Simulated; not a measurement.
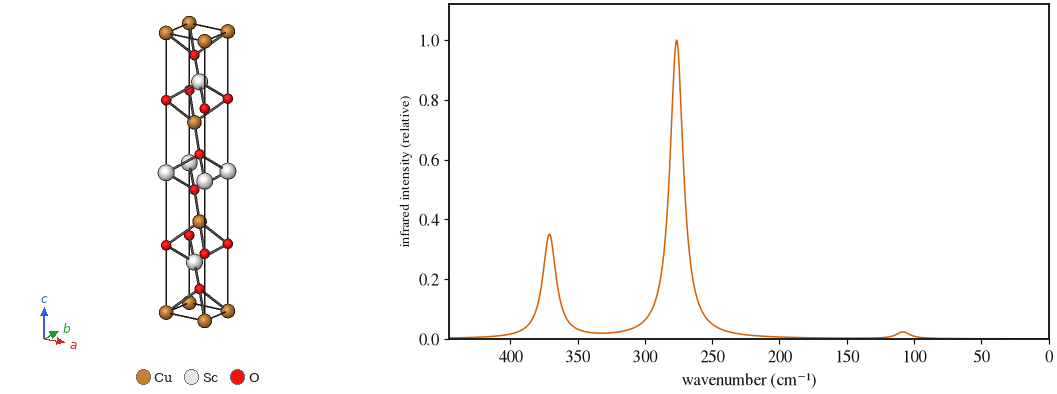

Calculation: perturbation theory at the zone centre of a relaxed insulator, optical modes (intensities summed over a level), dielectric tensors and Born charges, a negative frequency is imaginary, spin-unpolarised plane waves. Level: PBEsol.

| setting | value |
| --- | --- |
| periodic directions | 3 |
| potentials | PAW |
| wave cutoff | 420 eV |
| k mesh | 8×8×8 |

Starting cell:
```
CELL_PARAMETERS angstrom
1.58694 0.91622 4.81411
-1.58694 0.91622 4.81411
0.00000 -1.83244 4.81411
ATOMIC_POSITIONS crystal
Cu 0.00000 0.00000 0.00000
Sc 0.50000 0.50000 0.50000
O 0.24056 0.24056 0.24056
O 0.75944 0.75944 0.75944
```

Infrared spectrum of the zone-centre phonons for ScCuO₂, space group R-3m (No. 166) (cell built by us, not taken from a database). Lines are broadened by Lorentzians of 12 cm⁻¹ full width; the spectrum is scaled to its strongest line. These are zero-field (TO) frequencies; inactive modes don't show. Modes with imaginary frequency are left out of the spectrum. The conventional cell is drawn beside the plot.

Two modes are imaginary, the softest at 121.8i cm⁻¹, so the structure is dynamically unstable. The strongest infrared line is at 276.4 cm⁻¹, followed by 370.9 (35 % of it).

Timing: the PBEsol phonon run behind this took 2.2 min (wall time) on 2 threads of Arm Neoverse V2, with a peak memory of 0.96 GiB. Launch command: `dft run input.yaml --threads 2 --pin off --max-ram 2211MiB --backend cpu --events-out ev --progress --plain --runs-dir out`. The host was shared, so the time is rough. The program was a development build.
